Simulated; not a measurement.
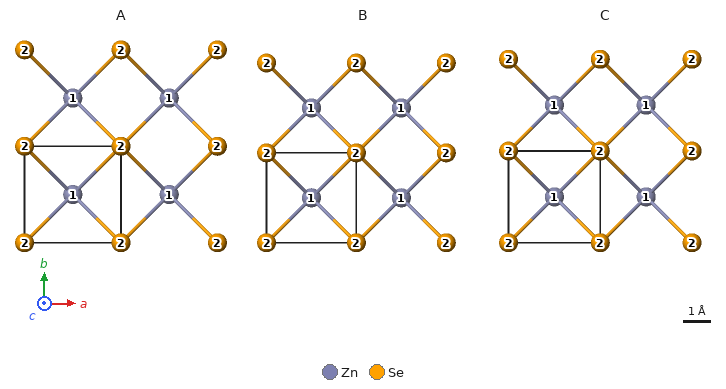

3 geometries from one relaxation of crystalline ZnSe (a generated structure, set up in Pm-3m), in shuffled order. The picture is a ball-and-stick view of the cell of the calculation, repeated 2 × 2 × 1 with one cell outlined, seen along the c axis.

All numbers below come from DFT, PAW plane waves, PBE. Settings: plane-wave cutoff 420 eV; k-point mesh 5 × 5 × 5; occupations fermi dirac; smearing width 0.1 eV; no spin polarisation; cell and atoms relaxed; at most 40 steps.

Q: Put them in the order of the run, from the start to the converged end.

A: A, C, B. They are steps 0, 1, 5, at +138 meV per atom, +12.9 meV per atom relative to the last. The atoms keep their places relative to the cell (all moves are under 0.005 Å). The volume changes by −19.1 %, with a = b = c 3.582 → 3.338 Å (−6.8 %). Near-neighbour distances that change, for instance: Zn1–Se2 3.102 → 2.891 Å. The space group stays Pm-3m (No. 221). After 4 accepted moves (5 points after the start) the energy has fallen by 138 meV per atom. All forces vanish by symmetry, so only the cell relaxes. The pressure goes from −8.16 to −0.02 GPa. The SCF was repeated once at an unchanged geometry on a basis and grid sized afresh for the cell, which shifted the energy by 1.0 meV per atom at most.

The run behind this (2 atoms in its input) took 2.6 s of wall time on one thread of Intel Xeon 6975P-C (Granite Rapids). The command was `dft run input.yaml --threads 1 --pin off --max-ram 2560MiB --backend cpu --events-out ev --progress --plain --runs-dir out`. The host was shared, and the program was a development build.
